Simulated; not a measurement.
Geometry relaxation, with input and output: GdSe (part 1 of 2)

GdSe (P6₃/mmc, 4 atoms in the cell), computed with DFT PBE, scalar-relativistic, plane waves, PAW, spin-polarised.

The structure was built on a prototype by a generator; it need not be a known phase. It belongs to a series of runs on one base structure; here: volume × 1.040. Figures and captions count atoms from 1; the log counts them from 0 in places.

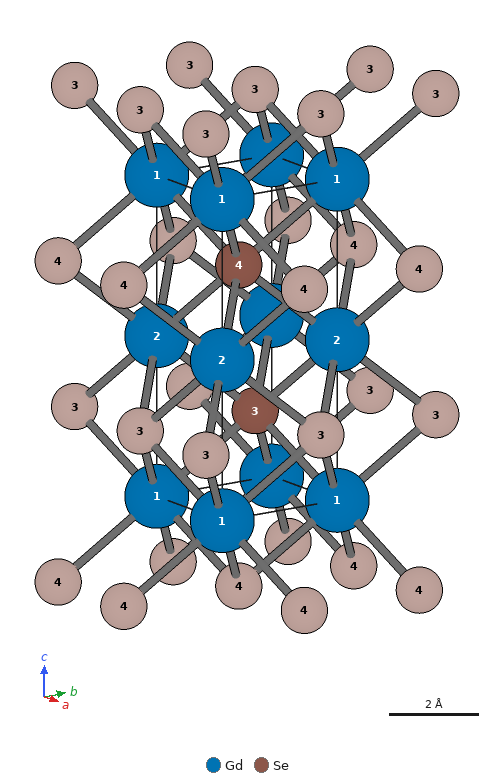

*The input geometry (ball-and-stick view of the cell of the calculation, seen slightly off an axis; neighbours outside the cell are drawn fainter; atoms are numbered from 1 in the order of the input). An atom can appear more than once, as a periodic image.*

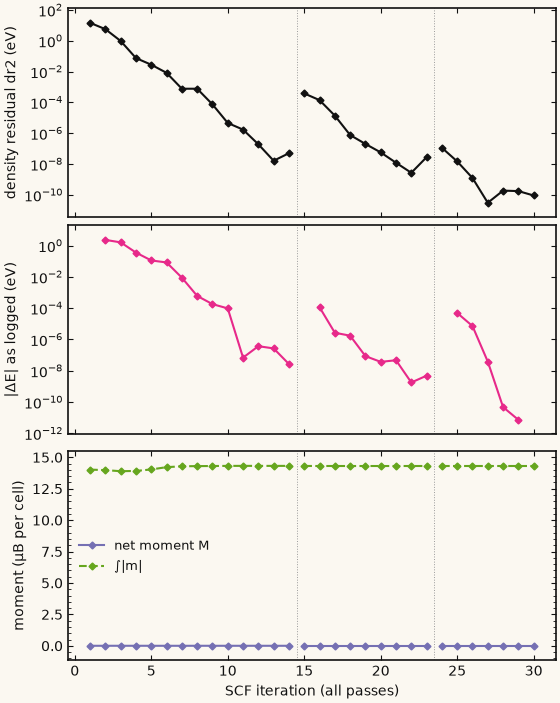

*Convergence of the self-consistent field: density residual dr2, size of the energy change and magnetic moment against the SCF iteration. The dotted lines part the SCF passes of the relaxation: geometry steps, rejected trials and re-solves on a re-selected basis.*

The passes take 14, 9 and 7 iterations. The net moment stays at 0.0 μB per cell.

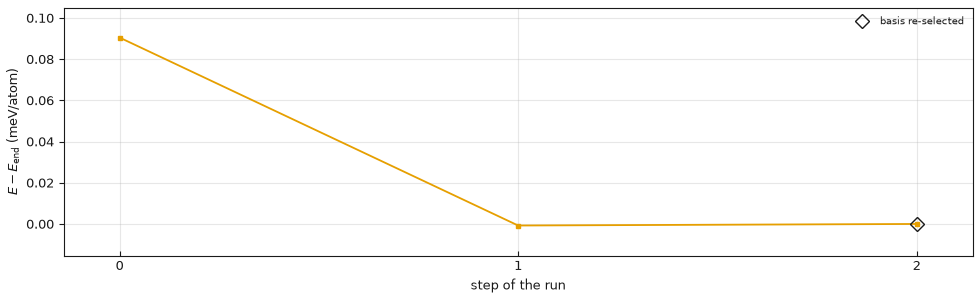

*Progress of the relaxation, step by step (the first geometry is step 0 here and step 1 in the log).*

Over 1 geometry step the energy falls by 0.1 meV per atom. The pressure goes from −2.31 to −2.26 GPa. No atom moves by more than 0.005 Å relative to the cell. The space group stays P6_3/mmc (No. 194). A last SCF at the same geometry on a re-selected plane-wave basis shifts the energy by +0.0 meV per atom. (Atoms are counted from 1 in the order of the input.)

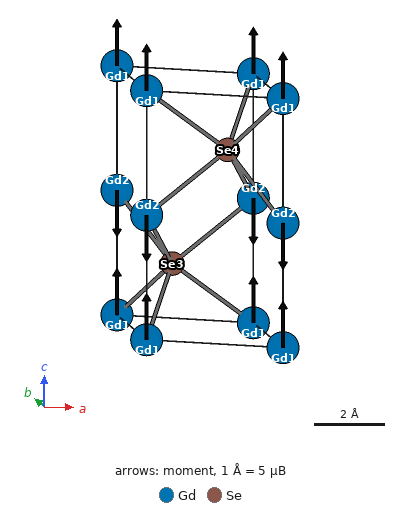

*Magnetic moments of the sites as black arrows (ball-and-stick view of the cell of the calculation, seen slightly off an axis; atoms are numbered from 1 in the order of the input); small moments hardly show. The run is collinear, so the axis drawn is arbitrary.*

Site moments: Gd1 (6.91 μB); Gd2 (−6.91 μB). They are counted near the atoms and needn't add up to the moment of the cell.

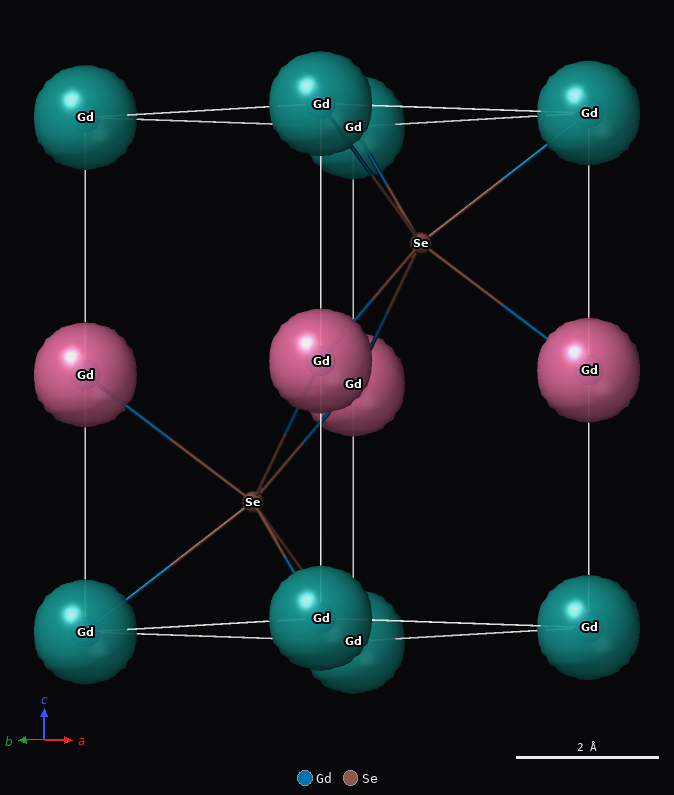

*Isosurfaces of the magnetisation density (up minus down) at +0.8 (teal) and −0.8 e/Å³ (pink), seen at an oblique angle. Sticks mark near contacts. The outline is the cell set on symmetry axes of the magnetic structure.*

The cell of the calculation (4 atoms) carries 0.0 μB net. In a PAW calculation such maps are meaningful between the atoms, not at the nuclei.

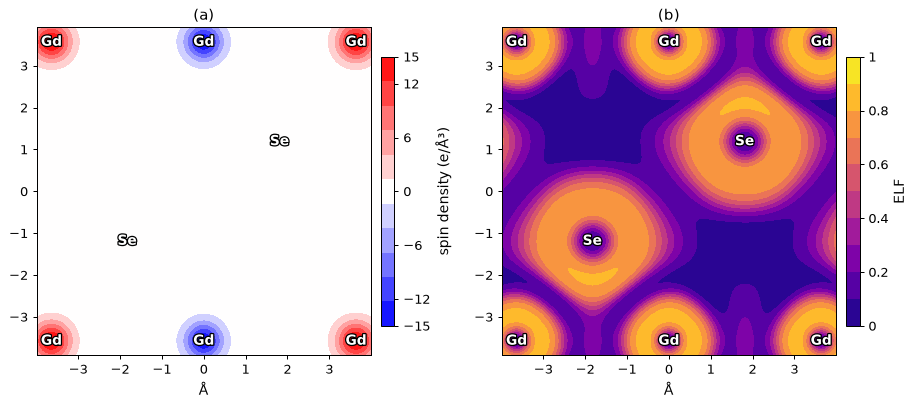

*(a) spin density (up minus down); (b) electron localisation function on the (110) plane of the conventional cell of the magnetic structure.*

Gd–Se (3.00 Å): the ELF peaks at about 0.80 in the valence shell of Se, 0.9 Å from its nucleus, and drops to about 0.10 between the two atoms (no shared pair; the contact is polar). The strong features right at Gd lie inside the PAW spheres (semicore, d or f shells) and say nothing about bonding. The cell of the calculation (4 atoms) carries 0.0 μB net.

The input that produced these results follows, with the program's output.

### The input
```yaml
crystal:
  lattice:
    - [4.1157512503, 0.0, 0.0]
    - [-2.0578756251, 3.5643451384, 0.0]
    - [0.0, 0.0, 7.3055200904]
  atoms:
    - { symbol: Gd, position: [0.0, 0.0, 0.0], spin: 7.6 }
    - { symbol: Gd, position: [0.0, 0.0, 0.5], spin: -7.6 }
    - { symbol: Se, position: [0.3333333333, 0.6666666667, 0.2499994841] }
    - { symbol: Se, position: [0.6666666667, 0.3333333333, 0.7500005159] }
basis:
  ecutwfc: 420
  ecutrho_ratio: 4
kpoints:
  mp_grid: { grid: [10, 10, 6] }
hamiltonian:
  xc: pbe
scf:
  occupations: { method: gaussian, width: 0.05 }
output:
  forces: true
  stress: true
  eigenvalues: true
  populations: true
  write_density: true
  write_potential: true
  elf: true
  volumetric_format: npy
magnetization:
  spin_polarized: true
relax:
  f_tol: 0.01
  max_steps: 40
  cell: { stress_tol: 0.1, fix: [volume] }
```

Run as:
```bash
dft run input.yaml --threads 2 --pin off --max-ram 2662MiB --backend cpu --events-out ev --progress --plain --runs-dir out
```

### Log
```
Gd: projections on atomic orbitals take those of the free atom [Kr 4d10] 4f7 5s2 5p6 5d1 6s2, of charge +0.00 (hamiltonian.pseudopotentials.projection_atoms); the dataset's partial waves leave at most 2.5e-4 of an orbital's norm unspanned inside its sphere
Engine: dft, aarch64-unknown-linux-gnu
Pseudopotentials: kind: paw
Pseudopotential: Gd, paw, valence charge 18, recommended cutoff 420 eV (normal), Gd.paw
Pseudopotential: Se, paw, valence charge 16, recommended cutoff 420 eV (normal), Se.paw
Functional definition: PBE
  parameter kappa = 0.804
  parameter beta = 0.06672455060314922
  exchange = pbe_x(kappa = kappa, mu = beta*pi^2/3)
  correlation = pbe_c(beta = beta)
Crystal: 4 atoms, lattice volume = 107.172 Å³
Basis set: ecut = 420 eV, 2053 PW (Γ), exchange–correlation on 60×60×100 points (8 copies of the dense FFT grid, shifted against one another)
Bands: 50, of which v1, the nominal top of the filled ones, is band 34 counted from 1 (33 counted from 0)
Symmetry: 12 space group operations
Space group: P-3m1 (ITA 164), of the structure as read, at distance tolerance 4.7e-5 Å
Magnetic group: BNS 194.269 (UNI 1499), of the structure as read, at distance tolerance 4.7e-5 Å
k-points: 72 of 600
Non-local potential: Gd, projectors of the file, l = 0: 3, l = 1: 2, l = 2: 2, l = 3: 3
Non-local potential: Se, projectors of the file, l = 0: 2, l = 1: 2, l = 2: 3, l = 3: 1
PAW form: soft (Blöchl's): semilocal exchange-correlation on the pseudo side does not see the compensation charge
PAW one-centre angular grid: Gd, 590 points (default); XC on 64 Gauss nodes
PAW one-centre angular grid: Se, 590 points (default); XC on 64 Gauss nodes
Initial density: superposition of atomic densities (chi_scale 0.1, normalization cell, long waves kept (reshape's long-wave potential 0.00 eV rms))
Starting moments: Σ|m| = 15.2 μB on 2 of 4 sites
Starting magnetic order: altermagnet, g-wave, bulk spin-momentum locking; spin-degenerate planes through Γ normal to [0 0 1], [1 -1 0], [1 2 0], [2 1 0] of the run's lattice
Initial wavefunctions: pseudopotential atomic-orbital guess
Functional: x = pbe(κ = 0.804, μ = 0.2195149727645171), c = pbe(β = 0.06672455060314922)
SCF iter   1: F=—  HF=-29613.645589 eV  |F-HF|=—  |Δ(HF+E_count)|=         —  Δρ=4.24e-2 (↑4.24e-2 ↓4.23e-2)  dr2=1.45e1  dr2_m=5.27e-2  M=0.000 μB ∫|m|=14.022 μB  β_m=0.30  ethr=3.10e-3  ⟨swp⟩=5.0  Hψ=22607  notcnv=0  defer=230
Mixer restart at iter 1: flushing history
preconditioner: auto → Kerker (q_TF=auto, 2.529 Å⁻¹)  [metal: Δε(μ)=0.013 eV  Ē_g=9.139 eV  σ=0.050 eV  W_gap=0.15  n_scr=34 (ndim 8)  ℏωp=22.1 eV  f_vac=0.000  D(μ)=14.94/eV (n_scr^D=244)]
spin=Collinear: Kerker preconditioning applied to the charge; magnetization (m = ρ↑ − ρ↓) channel mixes plain (no charge-response kernel on spin).
SCF iter   2: F=—  HF=-29611.352174 eV  |F-HF|=—  |Δ(HF+E_count)|=    2.29e0  Δρ=2.59e-2 (↑2.59e-2 ↓2.58e-2)  dr2=5.63e0  dr2_m=2.58e-2  M=0.001 μB ∫|m|=13.980 μB  β_m=0.45  ethr=3.10e-3  ⟨swp⟩=3.0  Hψ=14283  notcnv=0  defer=416
SCF iter   3: F=—  HF=-29609.757587 eV  |F-HF|=—  |Δ(HF+E_count)|=    1.59e0  Δρ=1.13e-2 (↑1.13e-2 ↓1.13e-2)  dr2=9.62e-1  dr2_m=8.08e-3  M=0.001 μB ∫|m|=13.895 μB  β_m=0.51  ethr=3.10e-3  ⟨swp⟩=3.1  Hψ=12246  notcnv=0  defer=426
SCF iter   4: F=—  HF=-29609.404461 eV  |F-HF|=—  |Δ(HF+E_count)|=   3.53e-1  Δρ=5.28e-3 (↑5.28e-3 ↓5.28e-3)  dr2=7.47e-2  dr2_m=5.32e-3  M=0.001 μB ∫|m|=13.916 μB  β_m=0.76  ethr=1.41e-3  ⟨swp⟩=4.0  Hψ=14769  notcnv=0  defer=444
SCF iter   5: F=—  HF=-29609.515691 eV  |F-HF|=—  |Δ(HF+E_count)|=   1.11e-1  Δρ=4.35e-3 (↑4.35e-3 ↓4.26e-3)  dr2=2.78e-2  dr2_m=1.06e-2  M=-0.000 μB ∫|m|=14.035 μB  β_m=0.88  ethr=1.10e-4  ⟨swp⟩=3.0  Hψ=13389  notcnv=0  defer=444
SCF iter   6: F=—  HF=-29609.598614 eV  |F-HF|=—  |Δ(HF+E_count)|=   8.29e-2  Δρ=2.32e-3 (↑2.15e-3 ↓2.32e-3)  dr2=8.25e-3  dr2_m=2.95e-3  M=-0.000 μB ∫|m|=14.217 μB  β_m=0.94  ethr=4.09e-5  ⟨swp⟩=2.8  Hψ=14504  notcnv=0  defer=444
SCF iter   7: F=—  HF=-29609.607433 eV  |F-HF|=—  |Δ(HF+E_count)|=   8.82e-3  Δρ=5.94e-4 (↑5.94e-4 ↓3.31e-4)  dr2=7.69e-4  dr2_m=8.82e-5  M=-0.001 μB ∫|m|=14.285 μB  β_m=0.96  ethr=1.21e-5  ⟨swp⟩=2.0  Hψ=14772  notcnv=0  defer=767
SCF iter   8: F=—  HF=-29609.608035 eV  |F-HF|=—  |Δ(HF+E_count)|=   6.02e-4  Δρ=5.22e-4 (↑2.98e-4 ↓5.22e-4)  dr2=7.70e-4  dr2_m=2.84e-5  M=0.001 μB ∫|m|=14.300 μB  β_m=0.96  ethr=1.13e-6  ⟨swp⟩=2.0  Hψ=13510  notcnv=0  defer=779
SCF iter   9: F=—  HF=-29609.607855 eV  |F-HF|=—  |Δ(HF+E_count)|=   1.80e-4  Δρ=1.72e-4 (↑1.72e-4 ↓1.28e-4)  dr2=7.41e-5  dr2_m=8.03e-6  M=-0.000 μB ∫|m|=14.308 μB  β_m=0.98  ethr=1.13e-6  ⟨swp⟩=2.0  Hψ=11834  notcnv=0  defer=779
SCF iter  10: F=—  HF=-29609.607951 eV  |F-HF|=—  |Δ(HF+E_count)|=   9.60e-5  Δρ=4.04e-5 (↑4.04e-5 ↓3.86e-5)  dr2=4.61e-6  dr2_m=4.81e-7  M=0.000 μB ∫|m|=14.318 μB  β_m=0.96  ethr=1.09e-7  ⟨swp⟩=2.0  Hψ=12183  notcnv=0  defer=779
SCF iter  11: F=—  HF=-29609.607951 eV  |F-HF|=—  |Δ(HF+E_count)|=   6.84e-8  Δρ=2.21e-5 (↑2.12e-5 ↓2.21e-5)  dr2=1.71e-6  dr2_m=3.94e-8  M=0.000 μB ∫|m|=14.319 μB  β_m=0.81  ethr=6.78e-9  ⟨swp⟩=2.0  Hψ=12229  notcnv=0  defer=779
SCF iter  12: F=—  HF=-29609.607952 eV  |F-HF|=—  |Δ(HF+E_count)|=   3.69e-7  Δρ=7.28e-6 (↑6.91e-6 ↓7.28e-6)  dr2=1.91e-7  dr2_m=8.80e-9  M=0.000 μB ∫|m|=14.319 μB  β_m=0.91  ethr=2.51e-9  ⟨swp⟩=2.0  Hψ=10790  notcnv=0  defer=779
SCF iter  13: F=—  HF=-29609.607952 eV  |F-HF|=—  |Δ(HF+E_count)|=   2.66e-7  Δρ=2.04e-6 (↑1.99e-6 ↓2.04e-6)  dr2=1.63e-8  dr2_m=1.22e-9  M=-0.000 μB ∫|m|=14.318 μB  β_m=0.95  ethr=2.81e-10  ⟨swp⟩=2.0  Hψ=10808  notcnv=0  defer=779
SCF iter  14: F=-29609.607952 eV  HF=-29609.607952 eV  |F-HF|=4.63e-8  |Δ(HF+E_count)|=   2.67e-8  Δρ=6.33e-6 (↑3.31e-6 ↓6.33e-6)  dr2=5.03e-8  dr2_m=1.27e-8  M=0.000 μB ∫|m|=14.318 μB  ethr=2.40e-11  ⟨swp⟩=14.3  Hψ=49856  notcnv=0
SCF 1 converged in 14 iterations: F = -29609.607952 eV  dr2 = 5.03e-8
  greatest PAW one-centre occupation: 1.000 electrons in one spin orbital (limit 2), on the Se atom at site 3 (counted from 0), in its partial waves of l = 2
relax step   1: F+E_penalty+E_count = -29609.60795199 eV  Δ(F+E_penalty+E_count) = +0.000e0 eV  max|allowed force component| = 1.533e-5 eV/Å  Δτ_max = 0.0000 Å  P = -2.305 GPa  Ω = 107.172 Å³  fix = [volume]  reactions: volume -2.305 GPa  (14 SCF iters, dr2 threshold 1.00e-7 eV, accepted)
Basis set: ecut = 420 eV, 2041 PW (Γ), exchange–correlation on 60×60×100 points (8 copies of the dense FFT grid, shifted against one another)
Initial density: handed on by an earlier stage of this run
Starting moments: Σ|m| = 15.2 μB on 2 of 4 sites; this step starts from the density that it was given
Initial wavefunctions: those handed on with the density
iter 1 solved again at ethr=5.26e-7 eV; its pass at ethr=3.10e-3 eV (dr2=3.58e-4 eV) is discarded
```

Cost: the PBE fixed-volume relaxation behind this (4 atoms in its input) took 98 s on 2 threads of Arm Neoverse V2, with a peak memory of 0.84 GiB. The host was shared with other jobs. The program was a development build.
